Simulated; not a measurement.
Geometry relaxation of Ag

System: Ag (P6/mmm, 1 atom in the cell).
Method: DFT, PBE, PAW with the program's default frozen-core files, scalar-relativistic, no spin polarisation.

Its volume is 0.68 times that of the source entry. It belongs to a series of runs on one base structure; here: shape and atoms relaxed at 0.68 of the volume. Figures and captions count atoms from 1; the log counts them from 0 in places.

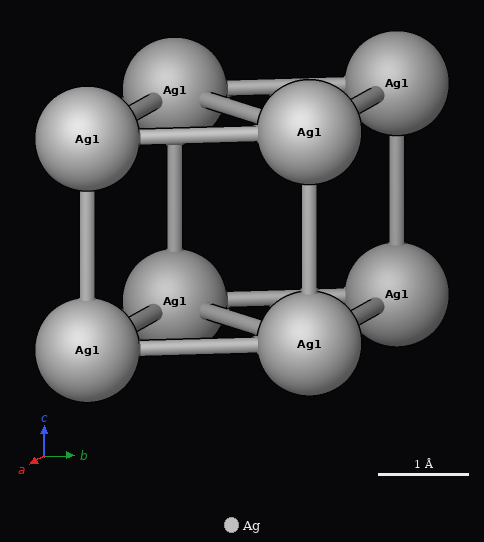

The starting structure (ball-and-stick view of the cell of the calculation, seen slightly off an axis; atoms are numbered from 1 in the order of the input). Near neighbours in the crystal (not all of them lie inside the picture): Ag has 8 Ag at 2.43 to 2.50 Å.

## The input
```yaml
crystal:
  lattice:
    - [2.5030949826, 0.0, 0.0]
    - [-1.2515474913, 2.167743843, 0.0]
    - [0.0, 0.0, 2.4345653637]
  atoms:
    - { symbol: Ag, position: [0.0, 0.0, 0.0] }
kpoints:
  mp_grid: { grid: [15, 15, 14] }
scf:
  occupations: { method: fermi_dirac, width: 0.08 }
hamiltonian:
  xc: pbe
  pseudopotentials: { kind: paw }
output:
  forces: true
  stress: true
  write_density: true
  write_potential: true
  elf: true
  volumetric_format: npy
relax:
  f_tol: 0.005
  max_steps: 30
  cell: { stress_tol: 0.23, fix: [volume] }
```

Hardware: 1 thread of Arm Neoverse V1, 24 GiB of memory available, shared host.

Launch command:
```bash
dft run input.yaml --threads 1 --pin off --max-ram 2048MiB --backend cpu --events-out ev --progress --plain --runs-dir out
```

## Log
```
Engine: dft, aarch64-unknown-linux-gnu
Pseudopotentials: kind: paw
Pseudopotential: Ag, paw, valence charge 19, recommended cutoff 420 eV (normal), Ag.paw
Functional definition: PBE
  parameter kappa = 0.804
  parameter beta = 0.06672455060314922
  exchange = pbe_x(kappa = kappa, mu = beta*pi^2/3)
  correlation = pbe_c(beta = beta)
Crystal: 1 atoms, lattice volume = 13.210 Å³
Basis set: ecut = 420 eV, 255 PW (Γ), exchange–correlation on 36×36×36 points (8 copies of the dense FFT grid, shifted against one another)
Bands: 14, of which v1, the nominal top of the filled ones, is band 10 counted from 1 (9 counted from 0)
Symmetry: 24 space group operations
Space group: P6/mmm (ITA 191), of the structure as read, at distance tolerance 2.4e-5 Å
k-points: 216 of 3150
Non-local potential: Ag, projectors of the file, l = 0: 3, l = 1: 2, l = 2: 2, l = 3: 1
PAW form: soft (Blöchl's): semilocal exchange-correlation on the pseudo side does not see the compensation charge
PAW one-centre angular grid: Ag, 590 points (default); XC on 64 Gauss nodes
Initial density: superposition of atomic densities (neutral atoms: chi_scale 0, normalization atom), corrected by the library's trained network
Initial wavefunctions: pseudopotential atomic-orbital guess
Functional: x = pbe(κ = 0.804, μ = 0.2195149727645171), c = pbe(β = 0.06672455060314922)
SCF iter   1: F=—  HF=-7589.246410 eV  |F-HF|=—  |Δ(HF+E_count)|=         —  Δρ=1.83e-3  dr2=2.02e-4  ethr=1.77e-3  ⟨swp⟩=4.8  Hψ=15346  notcnv=0
preconditioner: auto → none  [metal: Δε(μ)=0.072 eV  Ē_g=19.558 eV  σ=0.080 eV  W_gap=0.22  n_scr=8 (ndim 8)  ℏωp=33.9 eV  f_vac=0.000  D(μ)=0.21/eV (n_scr^D=0)  sad-step TF]
SCF iter   2: F=—  HF=-7589.245921 eV  |F-HF|=—  |Δ(HF+E_count)|=   4.89e-4  Δρ=1.23e-3  dr2=1.10e-4  ethr=1.06e-6  ⟨swp⟩=2.0  Hψ=5816  notcnv=0
SCF iter   3: F=—  HF=-7589.245921 eV  |F-HF|=—  |Δ(HF+E_count)|=   3.33e-7  Δρ=1.27e-3  dr2=1.78e-4  ethr=5.80e-7  ⟨swp⟩=2.0  Hψ=5017  notcnv=0
SCF iter   4: F=—  HF=-7589.245872 eV  |F-HF|=—  |Δ(HF+E_count)|=   4.93e-5  Δρ=6.07e-4  dr2=4.17e-5  ethr=5.80e-7  ⟨swp⟩=2.2  Hψ=4018  notcnv=0
SCF iter   5: F=—  HF=-7589.245850 eV  |F-HF|=—  |Δ(HF+E_count)|=   2.20e-5  Δρ=1.42e-4  dr2=2.28e-6  ethr=2.19e-7  ⟨swp⟩=2.5  Hψ=4251  notcnv=0
SCF iter   6: F=-7589.245849 eV  HF=-7589.245849 eV  |F-HF|=8.12e-9  |Δ(HF+E_count)|=   7.24e-7  Δρ=9.18e-6  dr2=9.56e-9  ethr=5.26e-10  ⟨swp⟩=5.3  Hψ=16324  notcnv=0
SCF 1 converged in 6 iterations: F = -7589.245849 eV  dr2 = 9.56e-9
  greatest PAW one-centre occupation: 1.000 electrons in one spin orbital (limit 2), on the Ag atom at site 0 (counted from 0), in its partial waves of l = 0
relax step   1: F+E_penalty+E_count = -7589.24584930 eV  Δ(F+E_penalty+E_count) = +0.000e0 eV  max|allowed force component| = 0.000e0 eV/Å  Δτ_max = 0.0000 Å  P = +88.017 GPa  Ω = 13.210 Å³  fix = [volume]  reactions: volume +88.017 GPa  (6 SCF iters, dr2 threshold 1.00e-7 eV, accepted)
Initial density: handed on by an earlier stage of this run
Initial wavefunctions: those handed on with the density
iter 1 solved again at ethr=8.52e-8 eV; its pass at ethr=3.10e-3 eV (dr2=1.62e-5 eV) is discarded
SCF iter   1: F=—  HF=-7589.248973 eV  |F-HF|=—  |Δ(HF+E_count)|=         —  Δρ=6.02e-4  dr2=1.96e-5  ethr=8.52e-8  ⟨swp⟩=2.7  Hψ=21398  notcnv=0
preconditioner: auto → none  [metal: Δε(μ)=0.116 eV  Ē_g=19.557 eV  σ=0.080 eV  W_gap=0.33  n_scr=8 (ndim 8)  ℏωp=33.9 eV  f_vac=0.000  D(μ)=0.21/eV (n_scr^D=0)]
SCF iter   2: F=—  HF=-7589.248970 eV  |F-HF|=—  |Δ(HF+E_count)|=   2.55e-6  Δρ=2.92e-4  dr2=3.37e-6  ethr=8.52e-8  ⟨swp⟩=2.5  Hψ=4793  notcnv=0
SCF iter   3: F=—  HF=-7589.248972 eV  |F-HF|=—  |Δ(HF+E_count)|=   1.70e-6  Δρ=1.30e-4  dr2=8.94e-7  ethr=1.78e-8  ⟨swp⟩=2.4  Hψ=4586  notcnv=0
SCF iter   4: F=-7589.248972 eV  HF=-7589.248972 eV  |F-HF|=3.80e-9  |Δ(HF+E_count)|=   1.66e-7  Δρ=1.52e-5  dr2=6.51e-9  ethr=5.26e-10  ⟨swp⟩=5.1  Hψ=16087  notcnv=0
SCF 2 converged in 4 iterations: F = -7589.248972 eV  dr2 = 6.51e-9
relax step   2: F+E_penalty+E_count = -7589.24897225 eV  Δ(F+E_penalty+E_count) = -3.123e-3 eV  max|allowed force component| = 0.000e0 eV/Å  Δτ_max = 0.0000 Å  P = +87.737 GPa  Ω = 13.210 Å³  energy of the carried Pulay correction = -1.237e-5 eV  fix = [volume]  reactions: volume +87.737 GPa  (4 SCF iters, dr2 threshold 1.00e-7 eV, accepted)
iter 1 solved again at ethr=4.23e-8 eV; its pass at ethr=3.10e-3 eV (dr2=8.04e-6 eV) is discarded
SCF iter   1: F=—  HF=-7589.249523 eV  |F-HF|=—  |Δ(HF+E_count)|=         —  Δρ=1.66e-4  dr2=1.73e-6  ethr=4.23e-8  ⟨swp⟩=3.3  Hψ=20281  notcnv=0
preconditioner: auto → none  [metal: Δε(μ)=0.091 eV  Ē_g=19.557 eV  σ=0.080 eV  W_gap=0.26  n_scr=8 (ndim 8)  ℏωp=33.9 eV  f_vac=0.000  D(μ)=0.21/eV (n_scr^D=0)]
SCF iter   2: F=—  HF=-7589.249519 eV  |F-HF|=—  |Δ(HF+E_count)|=   4.18e-6  Δρ=7.67e-5  dr2=2.59e-7  ethr=9.12e-9  ⟨swp⟩=2.6  Hψ=4712  notcnv=0
SCF iter   3: F=-7589.249519 eV  HF=-7589.249519 eV  |F-HF|=1.91e-9  |Δ(HF+E_count)|=   8.12e-8  Δρ=3.58e-5  dr2=6.20e-8  ethr=5.26e-10  ⟨swp⟩=6.7  Hψ=13702  notcnv=0
SCF 3 converged in 3 iterations: F = -7589.249519 eV  dr2 = 6.20e-8
relax step   3: F+E_penalty+E_count = -7589.24951938 eV  Δ(F+E_penalty+E_count) = -5.471e-4 eV  max|allowed force component| = 0.000e0 eV/Å  Δτ_max = 0.0000 Å  P = +87.771 GPa  Ω = 13.210 Å³  energy of the carried Pulay correction = -8.887e-6 eV  fix = [volume]  reactions: volume +87.771 GPa  (3 SCF iters, dr2 threshold 1.00e-7 eV, accepted)
Initial wavefunctions: pseudopotential atomic-orbital guess (no wavefunctions were taken with the density)
iter 1 solved again at ethr=2.38e-7 eV; its pass at ethr=3.10e-3 eV (dr2=4.53e-5 eV) is discarded
SCF iter   1: F=—  HF=-7589.249531 eV  |F-HF|=—  |Δ(HF+E_count)|=         —  Δρ=5.42e-5  dr2=8.75e-8  ethr=2.38e-7  ⟨swp⟩=2.2  Hψ=21885  notcnv=0
SCF iter   2: F=—  HF=-7589.249523 eV  |F-HF|=—  |Δ(HF+E_count)|=   8.49e-6  Δρ=2.57e-5  dr2=1.50e-8  ethr=4.61e-10  ⟨swp⟩=2.0  Hψ=4832  notcnv=0
SCF iter   3: F=—  HF=-7589.249523 eV  |F-HF|=—  |Δ(HF+E_count)|=   2.77e-8  Δρ=1.03e-5  dr2=4.14e-9  ethr=7.88e-11  ⟨swp⟩=2.1  Hψ=4259  notcnv=0
SCF iter   4: F=-7589.249523 eV  HF=-7589.249523 eV  |F-HF|=3.82e-11  |Δ(HF+E_count)|=   3.85e-9  Δρ=1.04e-6  dr2=3.74e-11  ethr=1.11e-12  ⟨swp⟩=4.1  Hψ=14231  notcnv=0
SCF 4 converged in 4 iterations: F = -7589.249523 eV  dr2 = 3.74e-11
relax step   4: F+E_penalty+E_count = -7589.24952287 eV  Δ(F+E_penalty+E_count) = -3.494e-6 eV  max|allowed force component| = 0.000e0 eV/Å  Δτ_max = 0.0000 Å  P = +87.769 GPa  Ω = 13.210 Å³  fix = [volume]  reactions: volume +87.769 GPa  stress off target by 6.08e-2 GPa on what of the cell is left free  SCF on the basis re-selected at this cell (its energy is not comparable with the rows above)  (4 SCF iters)
```

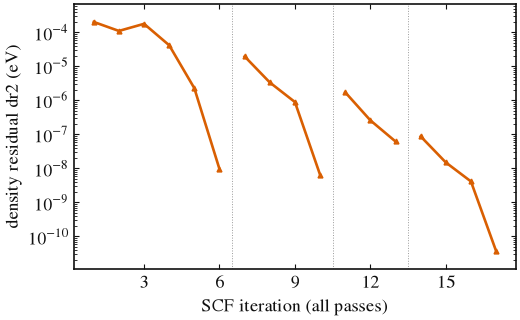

Convergence of the self-consistent field: density residual dr2 against the SCF iteration. The dotted lines part the SCF passes of the relaxation: geometry steps, rejected trials and re-solves on a re-selected basis. The passes take 6, 4, 3 and 4 iterations.

```
basis re-selected at this cell: Δ(F+E_penalty+E_count) = -3.494e-6 eV, ΔP = -0.002 GPa vs the last step (what re-selecting the basis moved, of the pressure what is left beyond the Pulay correction that the steps carried, after the strain that the cell walked since its last selection, with what the two solves' SCF thresholds leave and, on support functions, any second-order correction that the steps lacked; it is no measure of the basis error at this ecutwfc). This SCF's stress stands 6.08e-2 GPa from its target on what of the cell is left free (relax.cell.stress_tol is 2.30e-1 GPa) and its largest allowed force component is 0.00e0 eV/Å (relax.f_tol is 5.00e-3 eV/Å): within both
SCF converged after 4 iterations
Free energy (F): -7589.249523 eV
Harris-Foulkes:  -7589.249523 eV  (|F-HF|=3.82e-11)
Internal energy: -7589.245177 eV  (E = F + TS)
E sigma→0 (E₀):  -7589.247350 eV
Entropy (-TS):   -0.004346 eV (-4.346 meV/atom)
Fermi energy:    24.060754 eV
--- Per-component energies (eV) ---
  E_band       = -126.431839
  E_kinetic    = 535.349423
  E_local      = -1849.109441  (includes V_loc(G=0)·N_el)
  E_nonlocal   = 79.452473
  E_hartree    = 879.417555
  E_xc         = -188.139512
  E_vxc        = -239.434870  (∫ρ·V_xc dr)
  E_paw        = -3902.125516  (= ΣΔE_a)
  E_vpaw       = -411.524774  (= ΣTr[D̂ρ^β])
  E_aug_tail   = 0.000304  (compensation charges beyond the density's cutoff)
  E_ewald      = -3144.090463
  E_smearing   = -0.004346  (= −TS)
  E_closure    = 0.000000  (closes the sum)
  Σ components = -7589.249523   (vs F -7589.249523, Δ=0.00e0)
--- Forces (eV/Å), atoms counted from 1 ---
  atom   1  Ag    -0.00000000     0.00000000     0.00000000
  max |Σ_I F_I| component: 4.93e-32 eV/Å
--- Stress (GPa, compression-positive) ---
       87.799031       0.000000      -0.000000
        0.000000      87.799031      -0.000000
       -0.000000      -0.000000      87.707791
  P = ⅓ Tr σ = 87.7686 GPa (877.686 kbar)
--- Band table (eV; the first three rows and the last of 216) ---
  k-point 0: bands = ["-68.8621", "-32.0496", "-32.0496", "-32.0296", "14.2470", "15.4726", "17.9829", "17.9829", "21.1476", "21.1476", "40.0790", "40.5754", "47.0179", "47.0179"]
  k-point 1: bands = ["-68.8588", "-32.0606", "-32.0471", "-32.0471", "14.3818", "15.6234", "18.0024", "18.0024", "21.0492", "21.0492", "38.9999", "40.6839", "47.3779", "47.3779"]
  k-point 2: bands = ["-68.8495", "-32.1474", "-32.0401", "-32.0401", "14.7190", "16.1181", "18.0572", "18.0572", "20.7811", "20.7811", "36.7781", "41.0050", "48.4256", "48.4256"]
  k-point 215: bands = ["-68.7055", "-32.5367", "-32.4009", "-32.4009", "16.5022", "16.5022", "18.6788", "18.6788", "21.9925", "32.7175", "35.4340", "35.4340", "37.4204", "37.4204"]
--- Relaxed structure (3 steps of the walk, 3 accepted, 1 SCFs on fresh bases) ---
  F+E_penalty+E_count = -7589.24952287 eV   max|allowed force component| = 0.000e0 eV/Å   (the final SCF, on the basis selected at the relaxed cell)
  cell:  # Å, volume = 13.2101 Å³
    - [2.513075000565615, 0.0, 0.0]
    - [-1.2565375002828074, 2.176386792105415, 0.0]
    - [0.0, 0.0, 2.415267283464193]
  atoms:
    - { symbol: Ag, position: [0.0, 0.0, 0.0] }
```

## File rho_z.tsv
```
# z_ang	rho[e/angstrom^3]
# format = dft-planar-average/11
# lattice	2.513075001	0.000000000	0.000000000
# lattice	-1.256537500	2.176386792	0.000000000
# lattice	0.000000000	0.000000000	2.415267283
# sites	1
# site	47	0.000000000	0.000000000	0.000000000
0.000000	3.464731e0
0.134182	3.258107e0
0.268363	2.708158e0
0.402545	1.989891e0
0.536726	1.302175e0
0.670908	7.840434e-1
0.805089	4.730807e-1
0.939271	3.215905e-1
1.073452	2.565323e-1
1.207634	2.373587e-1
1.341815	2.565323e-1
1.475997	3.215905e-1
1.610178	4.730807e-1
1.744360	7.840434e-1
1.878541	1.302175e0
2.012723	1.989891e0
2.146904	2.708158e0
2.281086	3.258107e0
```

## File v_z.tsv
```
# z_ang	v_es[eV]	v_tot[eV]
# format = dft-planar-average/11
# xc	pbe
# density_cutoff_ev	1680
# datasets	Ag=:simpson_from_first_knot:soft
# lattice	2.513075001	0.000000000	0.000000000
# lattice	-1.256537500	2.176386792	0.000000000
# lattice	0.000000000	0.000000000	2.415267283
# sites	1
# site	47	0.000000000	0.000000000	0.000000000
0.000000	5.573194e0	-1.180064e1
0.134182	6.080552e0	-1.105779e1
0.268363	7.558714e0	-8.932960e0
0.402545	9.879519e0	-5.585249e0
0.536726	1.281748e1	-1.379798e0
0.670908	1.605879e1	3.276756e0
0.805089	1.921198e1	7.769748e0
0.939271	2.178413e1	1.140957e1
1.073452	2.327655e1	1.337018e1
1.207634	2.369283e1	1.376327e1
1.341815	2.327655e1	1.337018e1
1.475997	2.178413e1	1.140957e1
1.610178	1.921198e1	7.769748e0
1.744360	1.605879e1	3.276756e0
1.878541	1.281748e1	-1.379798e0
2.012723	9.879519e0	-5.585249e0
2.146904	7.558714e0	-8.932960e0
2.281086	6.080552e0	-1.105779e1
```

## Trajectory as extended XYZ (Å, eV, eV/Å), 4 frames, from step=1 to step=4
```
1
Lattice="2.5031 0.0000 0.0000 -1.2515 2.1677 0.0000 0.0000 0.0000 2.4346" Properties=species:S:1:pos:R:3:forces:R:3 step=1 energy=-7589.24585 pressure_GPa=88.02
Ag    0.0000    0.0000    0.0000    0.0000   0.0000   0.0000
1
Lattice="2.5170 0.0000 0.0000 -1.2585 2.1798 0.0000 0.0000 0.0000 2.4077" Properties=species:S:1:pos:R:3:forces:R:3 step=2 energy=-7589.24897 pressure_GPa=87.74
Ag    0.0000    0.0000    0.0000    0.0000   0.0000   0.0000
1
Lattice="2.5131 0.0000 0.0000 -1.2565 2.1764 0.0000 0.0000 0.0000 2.4153" Properties=species:S:1:pos:R:3:forces:R:3 step=3 energy=-7589.24952 pressure_GPa=87.77
Ag    0.0000    0.0000    0.0000    0.0000   0.0000   0.0000
1
Lattice="2.5131 0.0000 0.0000 -1.2565 2.1764 0.0000 0.0000 0.0000 2.4153" Properties=species:S:1:pos:R:3:forces:R:3 step=4 energy=-7589.24952 pressure_GPa=87.77
Ag    0.0000    0.0000    0.0000    0.0000   0.0000   0.0000
```

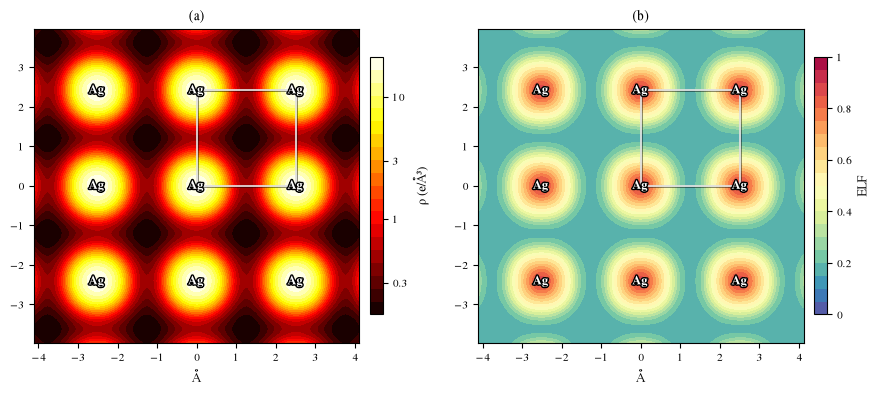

(a) valence electron density; (b) ELF on the (100) plane of the conventional cell. The section cuts through Ag sites. Ag–Ag (2.42 Å): the density is about 0.53 e/Å³ at the midpoint; the ELF is about 0.20 at the midpoint (no localised pair between them). Ag–Ag (2.51 Å): the density is about 0.45 e/Å³ at the midpoint; the ELF is about 0.20 at the midpoint (no localised pair between them). Away from the nuclei the density in this plane falls to 0.16 e/Å³ at its lowest. The strong features right at Ag lie inside the PAW spheres (semicore, d or f shells) and say nothing about bonding. In a PAW calculation such maps are meaningful between the atoms, not at the nuclei.

## Key numbers

```json
{"quantity": "outcome", "value": "converged"}
{"quantity": "space group (tolerance 0.01 Å)", "value": "P6/mmm (191)"}
{"quantity": "electrons treated", "value": "19"}
{"quantity": "free energy", "value": "−7589.2495 eV"}
{"quantity": "Fermi energy", "value": "24.061 eV"}
{"quantity": "pressure", "value": "87.77 GPa"}
{"quantity": "final volume", "value": "13.21 Å³"}
{"quantity": "largest force (length of the vector) at the end", "value": "under 0.001 eV/Å"}
{"quantity": "final cell", "value": "a = 2.513 Å, b = 2.513 Å, c = 2.415 Å, α = 90.00°, β = 90.00°, γ = 120.00°"}
{"quantity": "wall time", "value": "8.9 s"}
{"quantity": "peak memory", "value": "0.31 GiB"}
```

The cell is under a pressure of 88 GPa at this level, so it is not at its volume of zero pressure.
